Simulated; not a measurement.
## Nudged elastic band, with input and output: B$_{9}$H$_{2}$SN$_{9}$ (part 3 of 3)

The same run, continued: B$_{9}$H$_{2}$SN$_{9}$ (slab, 21 atoms in the cell); DFT PBEsol, scalar-relativistic, plane waves, PAW, no spin polarisation; cutoff 420 eV, 2×2×1 k-mesh, Fermi–Dirac smearing of 0.02 eV. It belongs to a series of runs on one base structure; here: band between the two ends.

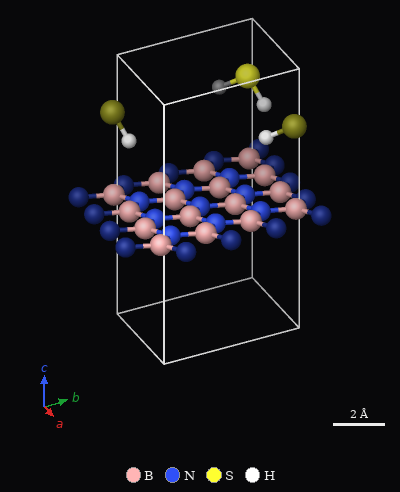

Fig. 1: The structure as given in the input (ball-and-stick view of the cell of the calculation, with the vacuum cut short, seen slightly off an axis; neighbours outside the cell are drawn fainter).

Output, continued
```
--- NEB band (7 images, 20 band iterations, 1581 SCF iterations) ---
  forward barrier  = 2.360485 eV
  backward barrier = 0.402991 eV
  lagrangian_above_aufbau_ev (what the smearing adds, to first order; not taken off the barriers): saddle image -0.000000 eV, end points -0.000000 and -0.000000 eV
  climbing image's point = of a kind that is not told: the force calls were inconclusive, a negative curvature could not be distinguished from the path's own, the only one lies far off the path, or fixed occupations may fill a level only in part (lowest curvatures found: -2.03 and 0.31 eV/Å²)
  energies are F+E_penalty+E_count in eV, relative to image 0
  image     s (Å)  Δ vs image 0  max|band force component| (eV/Å)
      0    0.0000      0.000000                                 —
      1    1.2548      0.007709                          4.075e-3
      2    2.5095      0.007555                          8.133e-3
      3    3.7627      0.482953                          2.707e-2
  *   4    5.0158      2.360485                          3.098e-2
      5    5.8537      2.025010                          2.660e-3
      6    6.6916      1.957494                                 —
  climbing-image geometry (image 4):
  cell:  # Å, volume = 540.1486 Å³
    - [7.53, 0.0, 0.0]
    - [-3.765, 6.521171, 0.0]
    - [0.0, 0.0, 11.0]
  atoms:
    - { symbol: B, position: [0.00241709325065091, -0.01741600974180336, 0.09474012418682402] }
    - { symbol: N, position: [0.22264880966724443, 0.1053396555039384, 0.08096279003534666] }
    - { symbol: B, position: [0.0031569578368300377, 0.33710131406754074, 0.10033870225059091] }
    - { symbol: N, position: [0.22108508469241245, 0.4389253271338875, 0.08815396688641658] }
    - { symbol: B, position: [-0.0012449224702473227, 0.6688438472391602, 0.10123690999285345] }
    - { symbol: N, position: [0.2232209922916202, 0.7738930014388568, 0.08113675239992732] }
    - { symbol: B, position: [0.33345010840414774, -0.0060564164625882665, 0.07785746520130546] }
    - { symbol: N, position: [0.556894131384311, 0.10634206014774063, 0.08189514567284802] }
    - { symbol: B, position: [0.33258569840760444, 0.32676470370589794, 0.08309698385439437] }
    - { symbol: N, position: [0.5547324322995261, 0.438620362735514, 0.07844222180996428] }
    - { symbol: B, position: [0.33109676822840706, 0.6625851489520123, 0.08065149083889409] }
    - { symbol: N, position: [0.5542829870977627, 0.7726306400534984, 0.07612435094780182] }
    - { symbol: B, position: [0.6583175621794239, -0.010178783523375963, 0.08876688445369604] }
    - { symbol: N, position: [0.8875595534717611, 0.10270757358528596, 0.12056996286383499] }
    - { symbol: B, position: [0.667560820206444, 0.3297167111426217, 0.08685894538743384] }
    - { symbol: N, position: [0.8886512074192278, 0.4405087329726533, 0.09863469787575345] }
    - { symbol: B, position: [0.6670408556461289, 0.6613904136480119, 0.06906844633843652] }
    - { symbol: N, position: [0.8848352099116762, 0.7711578674084727, 0.0577376384840774] }
    - { symbol: S, position: [1.006108849511118, 0.8099425378382926, 0.30331228863100695] }
    - { symbol: H, position: [0.8859715236773983, 1.086360391908675, 0.21551598236363584] }
    - { symbol: H, position: [0.7993764335532186, 0.697570330245708, 0.3158073795249585] }
```

The last band as extended XYZ (Å, eV, eV/Å)
```
21
Lattice="7.5300 0.0000 0.0000 -3.7650 6.5212 0.0000 0.0000 0.0000 11.0000" Properties=species:S:1:pos:R:3:forces:R:3 image=0 energy=-5720.32546
B    -0.0744   -0.1177    0.8287   -0.0037   0.0013  -0.0007
N     1.1828    0.6071    0.8414    0.0001  -0.0020   0.0016
B    -1.3273    2.0565    0.8265    0.0008  -0.0020  -0.0015
N    -0.0721    2.7809    0.8263   -0.0019   0.0000   0.0008
B    -2.5811    4.2297    0.8254   -0.0020  -0.0010   0.0068
N    -1.3270    4.9545    0.8190   -0.0013  -0.0005  -0.0026
B     2.4399   -0.1190    0.8268    0.0032   0.0037   0.0002
N     3.6929    0.6071    0.8255   -0.0009  -0.0019   0.0017
B     1.1824    2.0583    0.8305    0.0008   0.0018  -0.0049
N     2.4378    2.7809    0.8296    0.0007  -0.0011   0.0007
B    -0.0722    4.2301    0.8236    0.0042   0.0000   0.0025
N     1.1828    4.9545    0.8248   -0.0021   0.0009   0.0003
B     4.9477   -0.1177    0.8253    0.0001  -0.0003  -0.0054
N     6.2026    0.6072    0.8245    0.0008   0.0004   0.0022
B     3.6933    2.0562    0.8271   -0.0023  -0.0010  -0.0003
N     4.9478    2.7810    0.8268    0.0017   0.0008  -0.0023
B     2.4368    4.2301    0.8267   -0.0019  -0.0008   0.0018
N     3.6927    4.9546    0.8313    0.0032   0.0005  -0.0022
S     4.7227    6.0803    4.5542   -0.0056  -0.0040  -0.0126
H     4.8789    6.7197    3.3666   -0.0006  -0.0034   0.0072
H     3.9972    5.1033    3.9593    0.0066   0.0086   0.0062
21
Lattice="7.5300 0.0000 0.0000 -3.7650 6.5212 0.0000 0.0000 0.0000 11.0000" Properties=species:S:1:pos:R:3:forces:R:3 image=2 energy=-5720.31790
B     0.0681   -0.0709    0.8190    0.0015  -0.0010  -0.0023
N     1.3206    0.6545    0.8120    0.0006  -0.0003  -0.0021
B    -1.1894    2.1047    0.8308    0.0005  -0.0001  -0.0027
N     0.0652    2.8280    0.8265    0.0003  -0.0008  -0.0021
B    -2.4437    4.2775    0.8176    0.0010  -0.0002  -0.0016
N    -1.1897    5.0017    0.8190    0.0008  -0.0009  -0.0018
B     2.5749   -0.0705    0.8198    0.0001  -0.0012  -0.0004
N     3.8303    0.6542    0.8248    0.0009  -0.0006  -0.0020
B     1.3202    2.1028    0.8207    0.0009  -0.0010  -0.0014
N     2.5753    2.8280    0.8217    0.0009  -0.0008  -0.0015
B     0.0646    4.2774    0.8233    0.0001  -0.0004  -0.0011
N     1.3202    5.0017    0.8221    0.0003  -0.0004  -0.0011
B     5.0837   -0.0709    0.8276    0.0001  -0.0011  -0.0019
N     6.3408    0.6538    0.8405    0.0005  -0.0001  -0.0028
B     3.8302    2.1030    0.8238    0.0000  -0.0006  -0.0017
N     5.0854    2.8280    0.8276    0.0008  -0.0009  -0.0023
B     2.5748    4.2769    0.8148    0.0008  -0.0011  -0.0005
N     3.8302    5.0011    0.8100    0.0000  -0.0011  -0.0011
S     3.7097    5.9472    4.4435   -0.0076   0.0066   0.0188
H     3.0750    6.5933    3.4335   -0.0063   0.0031   0.0068
H     3.5774    4.7625    3.8012    0.0035   0.0031   0.0048
21
Lattice="7.5300 0.0000 0.0000 -3.7650 6.5212 0.0000 0.0000 0.0000 11.0000" Properties=species:S:1:pos:R:3:forces:R:3 image=3 energy=-5719.84250
B     0.0413   -0.0524    0.8754   -0.0902   0.1047  -0.2659
N     1.2889    0.6848    0.8672   -0.0110   0.0082  -0.0476
B    -1.2235    2.1392    1.0245    0.0075  -0.0793  -0.1308
N     0.0313    2.8585    0.9617    0.0051   0.0051  -0.0212
B    -2.4837    4.3141    0.8936    0.0417  -0.0643  -0.3513
N    -1.2243    5.0337    0.8981   -0.0138  -0.0104   0.0003
B     2.5436   -0.0400    0.8815   -0.0176   0.0080   0.0301
N     3.7994    0.6858    0.9266   -0.0154  -0.0029   0.0287
B     1.2868    2.1322    0.9058   -0.0091   0.0078  -0.0240
N     2.5423    2.8583    0.8760   -0.0001   0.0078   0.0077
B     0.0284    4.3087    0.9128    0.0167  -0.0103   0.0288
N     1.2863    5.0319    0.8677    0.0078  -0.0017   0.0368
B     5.0492   -0.0432    0.9434    0.0535   0.0463  -0.0606
N     6.3110    0.6793    1.0402   -0.0091   0.0214  -0.4493
B     3.7982    2.1358    0.9389   -0.0109  -0.0120  -0.0361
N     5.0504    2.8643    1.0092   -0.0049  -0.0074  -0.1318
B     2.5431    4.3072    0.7992   -0.0132  -0.0020   0.0561
N     3.7939    5.0267    0.7029    0.0268   0.0034   0.1093
S     4.0893    5.7438    3.6134   -0.7153   0.7287   0.3904
H     3.1247    6.5340    2.9108    0.8164  -0.8414   0.8224
H     3.3668    4.6041    3.4863   -0.0650   0.0903   0.0078
21
Lattice="7.5300 0.0000 0.0000 -3.7650 6.5212 0.0000 0.0000 0.0000 11.0000" Properties=species:S:1:pos:R:3:forces:R:3 image=4 energy=-5717.96497
B     0.0838   -0.1136    1.0421    0.0141  -0.0135   0.0137
N     1.2799    0.6869    0.8906   -0.0015   0.0066  -0.0022
B    -1.2454    2.1983    1.1037   -0.0009   0.0011  -0.0001
N     0.0122    2.8623    0.9697    0.0080  -0.0048   0.0010
B    -2.5276    4.3616    1.1136   -0.0022   0.0137   0.0076
N    -1.2329    5.0467    0.8925    0.0063  -0.0018   0.0008
B     2.5337   -0.0395    0.8564    0.0037  -0.0010  -0.0005
N     3.7930    0.6935    0.9008   -0.0011   0.0068  -0.0040
B     1.2741    2.1309    0.9141   -0.0020  -0.0004  -0.0007
N     2.5257    2.8603    0.8629   -0.0027  -0.0020  -0.0005
B    -0.0015    4.3208    0.8872   -0.0020   0.0012  -0.0003
N     1.2648    5.0385    0.8374    0.0019  -0.0043   0.0008
B     4.9955   -0.0664    0.9764    0.0051  -0.0001  -0.0025
N     6.2966    0.6698    1.3263   -0.0305   0.0144  -0.0117
B     3.7854    2.1501    0.9554    0.0016   0.0010   0.0019
N     5.0330    2.8726    1.0850   -0.0032  -0.0080   0.0032
B     2.5327    4.3130    0.7598    0.0020   0.0005   0.0000
N     3.7594    5.0289    0.6351   -0.0177  -0.0020  -0.0187
S     4.5266    5.2818    3.3364   -0.0006  -0.0001   0.0035
H     2.5812    7.0843    2.3707    0.0215  -0.0077   0.0089
H     3.3930    4.5490    3.4739    0.0004   0.0003  -0.0001
21
Lattice="7.5300 0.0000 0.0000 -3.7650 6.5212 0.0000 0.0000 0.0000 11.0000" Properties=species:S:1:pos:R:3:forces:R:3 image=6 energy=-5718.36796
B    -0.0285    0.0074    0.9466   -0.0007   0.0006  -0.0056
N     1.1767    0.7754    0.8929   -0.0005  -0.0010   0.0003
B    -1.3479    2.2926    0.9456    0.0025  -0.0023  -0.0043
N    -0.0801    2.9522    0.8923   -0.0011   0.0005   0.0000
B    -2.5770    4.4065    1.3497   -0.0087  -0.0036   0.0133
N    -1.3200    5.1326    0.8993    0.0023   0.0025  -0.0024
B     2.4333    0.0327    0.8438    0.0005  -0.0004   0.0028
N     3.6861    0.7749    0.8001    0.0005  -0.0002   0.0008
B     1.1770    2.2268    0.8954   -0.0002   0.0007  -0.0013
N     2.4306    2.9505    0.8955    0.0021   0.0004   0.0027
B    -0.0950    4.4118    0.8435    0.0004  -0.0008   0.0038
N     1.1742    5.1257    0.8003    0.0004   0.0000   0.0012
B     4.8874    0.0215    0.8734   -0.0003   0.0007  -0.0001
N     6.1906    0.7740    1.1771   -0.0005   0.0017   0.0056
B     3.6945    2.2326    0.8747   -0.0007   0.0008  -0.0039
N     4.9375    2.9390    0.9378   -0.0010  -0.0040  -0.0084
B     2.4407    4.4041    0.8754    0.0008  -0.0003  -0.0055
N     3.6741    5.1274    0.9391   -0.0017   0.0005  -0.0066
S     5.0949    4.4861    3.3497   -0.0158  -0.0094   0.0185
H     2.4036    7.2834    2.2221   -0.0008  -0.0015  -0.0008
H     3.9499    3.8189    3.6458    0.0227   0.0149  -0.0099
```

This output came from the following input.

Input
```yaml
crystal:
  lattice:
    - [7.53, 0.0, 0.0]
    - [-3.765, 6.521171, 0.0]
    - [0.0, 0.0, 11.0]
  atoms:
    - { symbol: B, position: [-0.0189019, -0.0180496, 0.07533773] }
    - { symbol: "N", position: [0.2036307, 0.09309372, 0.07649162] }
    - { symbol: B, position: [-0.01858737, 0.3153532, 0.07513578] }
    - { symbol: "N", position: [0.20364137, 0.42644216, 0.07511747] }
    - { symbol: B, position: [-0.01846476, 0.64861461, 0.07503347] }
    - { symbol: "N", position: [0.20365335, 0.75975272, 0.074459] }
    - { symbol: B, position: [0.31490037, -0.01825263, 0.07516767] }
    - { symbol: "N", position: [0.536971, 0.09310371, 0.07504151] }
    - { symbol: B, position: [0.31483631, 0.31563548, 0.07550335] }
    - { symbol: "N", position: [0.53696374, 0.42644792, 0.07541933] }
    - { symbol: B, position: [0.31474733, 0.64867797, 0.07486883] }
    - { symbol: "N", position: [0.5369626, 0.75976359, 0.07498564] }
    - { symbol: B, position: [0.64804796, -0.01804247, 0.07502718] }
    - { symbol: "N", position: [0.87027698, 0.09310615, 0.07495791] }
    - { symbol: B, position: [0.64813508, 0.3153052, 0.07519154] }
    - { symbol: "N", position: [0.87030249, 0.42645232, 0.07516353] }
    - { symbol: B, position: [0.6479487, 0.64867429, 0.07515283] }
    - { symbol: "N", position: [0.87027678, 0.75976458, 0.07557436] }
    - { symbol: S, position: [1.09338333, 0.93239674, 0.41401962] }
    - { symbol: H, position: [1.16314416, 1.03043732, 0.30605381] }
    - { symbol: H, position: [0.92211929, 0.78257177, 0.35993439] }
basis:
  ecutwfc: 420.0
kpoints:
  mp_grid: { grid: [2, 2, 1] }
hamiltonian:
  xc: pbesol
scf:
  occupations: { method: fermi_dirac, width: 0.02 }
  lower_state_search: "off"
neb:
  images: 5
  f_tol: 0.05
  initial_path: idpp
  max_iterations: 38
  final_atoms:
    - { symbol: B, position: [-0.0032188, 0.00112748, 0.08605497] }
    - { symbol: "N", position: [0.21572683, 0.11890789, 0.08117589] }
    - { symbol: B, position: [-0.0032202, 0.35155607, 0.085967] }
    - { symbol: "N", position: [0.21572626, 0.45271529, 0.08111517] }
    - { symbol: B, position: [-0.00436397, 0.67572781, 0.12270043] }
    - { symbol: "N", position: [0.21823884, 0.7870676, 0.08175144] }
    - { symbol: B, position: [0.32565174, 0.00501138, 0.07670693] }
    - { symbol: "N", position: [0.54893445, 0.11882667, 0.07273751] }
    - { symbol: B, position: [0.32703662, 0.34146637, 0.08140204] }
    - { symbol: "N", position: [0.54900997, 0.45245559, 0.0814056] }
    - { symbol: B, position: [0.32565755, 0.67654233, 0.07668376] }
    - { symbol: "N", position: [0.54894012, 0.78600722, 0.07275124] }
    - { symbol: B, position: [0.65071431, 0.00330389, 0.07939608] }
    - { symbol: "N", position: [0.88146707, 0.11868908, 0.1070125] }
    - { symbol: B, position: [0.66181193, 0.34235424, 0.07951673] }
    - { symbol: "N", position: [0.88105404, 0.45068984, 0.08525384] }
    - { symbol: B, position: [0.66181515, 0.6753572, 0.0795774] }
    - { symbol: "N", position: [0.88105855, 0.78626421, 0.08537102] }
    - { symbol: S, position: [1.02058459, 0.6879301, 0.30452187] }
    - { symbol: H, position: [0.87764633, 1.11689026, 0.202012] }
    - { symbol: H, position: [0.8173571, 0.58560922, 0.33143199] }
  order_check: true
```

Run as:
```bash
dft run input.yaml --threads 1 --pin off --max-ram 3072MiB --backend cpu --events-out ev --progress --plain --runs-dir out
```

Summary

```csv
quantity,value
outcome,converged
"highest image above the start",2.361 eV
"highest image above the end",0.403 eV
electrons treated,80
hardware,"1 thread of Arm Neoverse V1, 24 GiB of memory available, shared host"
wall time,30 min
peak memory,1 GiB
```
